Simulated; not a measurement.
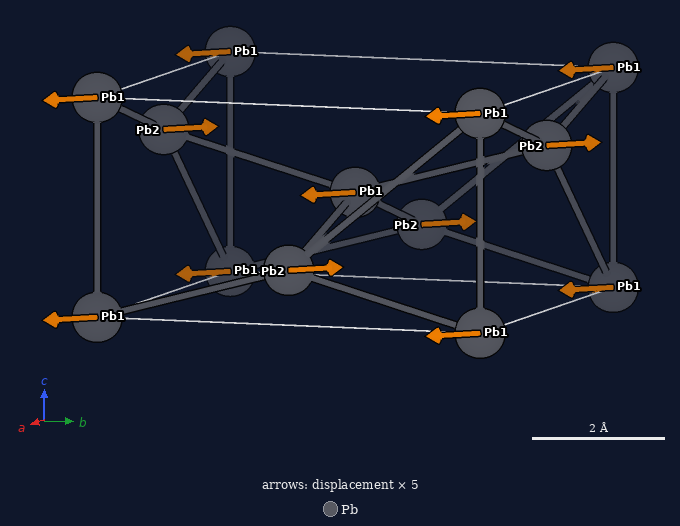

This is a relaxation of crystalline Pb (a generated structure, set up in I4_1/amd). The starting structure is drawn; orange arrows show the displacements (the part carried along by the change of the cell is left out), magnified 5 times.

Style: ball-and-stick. Shown: the conventional cell (2 times the calculation's cell), slightly off an axis. Lengths and directions refer to the drawn axes.

Phase: beta-Sn type.

Method: DFT, BLYP, plane waves (420 eV) with PAW, scalar-relativistic.

The input:
```yaml
crystal:
  lattice:
    - [-3.078113441, 3.078113441, 1.6806499388]
    - [3.078113441, -3.078113441, 1.6806499388]
    - [3.078113441, 3.078113441, -1.6806499388]
  atoms:
    - { symbol: Pb, position: [0.0, 0.0, 0.0] }
    - { symbol: Pb, position: [0.75, 0.25, 0.5] }
hamiltonian:
  xc: blyp
  pseudopotentials:
    kind: paw
    paw:
      Pb: "pseudopotentials/Pb.paw"
basis:
  ecutwfc: 420
  fft_grid_basis: typed
kpoints:
  mp_grid: { grid: [11, 11, 7], shift: [0, 0, 0] }
magnetization:
  spin_polarized: false
scf:
  occupations: { method: fermi_dirac, width: 0.1 }
relax:
  max_steps: 60
  f_tol: 0.01
  cell: {}
```

Q: What did the optimiser do to the structure, and how much energy did it gain?

A: The largest moves relative to the cell, 0.19 Å, are those of Pb1 and Pb2. Pb1 goes along [1 −1 0]. The volume changes by +16.0 %, with a = b 6.156 → 6.760 Å (+9.8 %), c 3.361 → 3.624 Å (+7.8 %), α 90.0° → 102.4°, β 90.0° → 102.4°, γ 90.0° → 107.0°. Near-neighbour distances that change, for instance: Pb1–Pb2 3.191 → 3.625 Å, Pb1–Pb2 (another image) 3.979 → 3.597 Å, Pb1–Pb1 3.361 → 3.624 Å, Pb1–Pb2 (another image) 3.191 → 3.412 Å. Bond angles that change, for instance: Pb1–Pb1–Pb2 74.7° → 61.4°, Pb1–Pb1–Pb2 105.3° → 118.6°. The space group (tolerance 0.01 Å) goes from I4_1/amd (No. 141) to C2/c (No. 15). Over 20 accepted moves (26 points after the start) the energy falls by 0.243 eV per cell of the calculation. Largest force component: 0.0051 eV/Å at the start, 0.0018 eV/Å at the end. The pressure goes from 5.21 to 0.00 GPa. The line search rejected the trial steps at points 10, 14, 16, 18 of the run, counted from 0. The SCF was repeated twice at an unchanged geometry on a basis and grid sized afresh for the cell, which shifted the energy by 19.8 meV per cell of the calculation at most.

The BLYP relaxation behind this (2 atoms in its input) took 2.4 min of wall time on 2 threads of Arm Neoverse V2. The host was shared, so the time is rough. The program was a development build.
